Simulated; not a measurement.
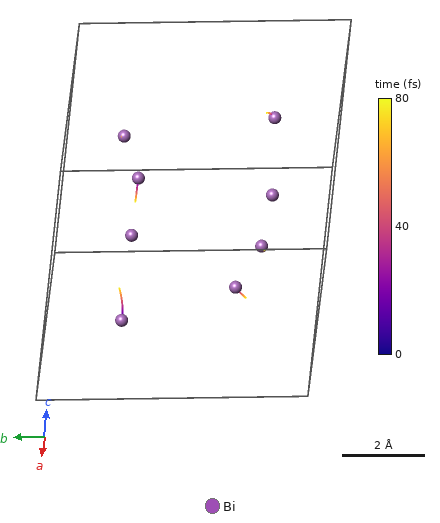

Molecular dynamics of an 8-atom cell of Bi, 80 fs long. Lines trace each atom's path, coloured by time; spheres stand at the starting positions. Seen from a free direction in the simulation cell.

Method: DFT, PAW plane waves, PBE. Run with plane-wave cutoff 420 eV; k-point mesh 3 × 2 × 3; Fermi-Dirac smearing 0.05 eV; Nosé-Hoover thermostat (NVT); set temperature 1200 K; time step 2 fs.

The input:
```yaml
crystal:
  lattice:
    - [-0.561147, -5.265625, -3.753595]
    - [-4.903557, 2.408007, -3.779355]
    - [4.819177, 2.549175, -3.574361]
  atoms:
    - { symbol: Bi, position: [0.29436, 0.23743, 0.205168] }
    - { symbol: Bi, position: [0.2826, 0.787107, 0.68739] }
    - { symbol: Bi, position: [0.770728, 0.212444, 0.734891] }
    - { symbol: Bi, position: [0.727068, 0.718959, 0.168148] }
    - { symbol: Bi, position: [0.250425, 0.240152, 0.73757] }
    - { symbol: Bi, position: [0.259277, 0.721028, 0.2379] }
    - { symbol: Bi, position: [0.70536, 0.312625, 0.291935] }
    - { symbol: Bi, position: [0.781434, 0.712838, 0.824215] }
kpoints:
  mp_grid: { grid: [3, 2, 3] }
magnetization:
  spin_polarized: false
scf:
  occupations: { method: fermi_dirac, width: 0.05 }
hamiltonian:
  pseudopotentials: { kind: paw }
  xc: pbe
basis:
  ecutwfc: 420
md:
  timestep: 2.0
  n_steps: 40
  ensemble: nvt_nose_hoover
  temperature: 1200.0
  initial_velocities: maxwell_boltzmann
  seed: 865491
```

Command:
```bash
dft run input.yaml --threads 2 --pin off --max-ram 2560MiB --backend cpu --events-out ev --progress --plain --runs-dir out
```

> What do the traces tell about the motion?

Root-mean-square distances from the starting positions over the second half, with the common drift of all atoms taken out: Bi 0.34 Å. The run lasts only 80 fs, too short to tell vibration from diffusion. The mean temperature in the second half is 3076 K (standard deviation 486 K). That is above the set 1200 K, because the structure releases potential energy faster than the thermostat removes it. The potential energy in the second half lies on average 414 meV per atom below the first frame. The first frame is far from relaxed (forces up to 13.6 eV/Å), so much of the motion is the structure settling. The conserved quantity stays between −0.61 and 0 meV per atom of its start. A straight-line fit has a slope that amounts to −0.011 meV per atom over 80 fs (under 0.1 % of the mean kinetic energy), and the ripple about it is 0.1 % of the kinetic energy's fluctuation. With a drift under 2 % and a ripple under 7 %, the integration is accurate.

Limits of the set-up: the k-point mesh may be coarse for a cell with partly filled bands.

The run took about 15 core-minutes on a shared host.
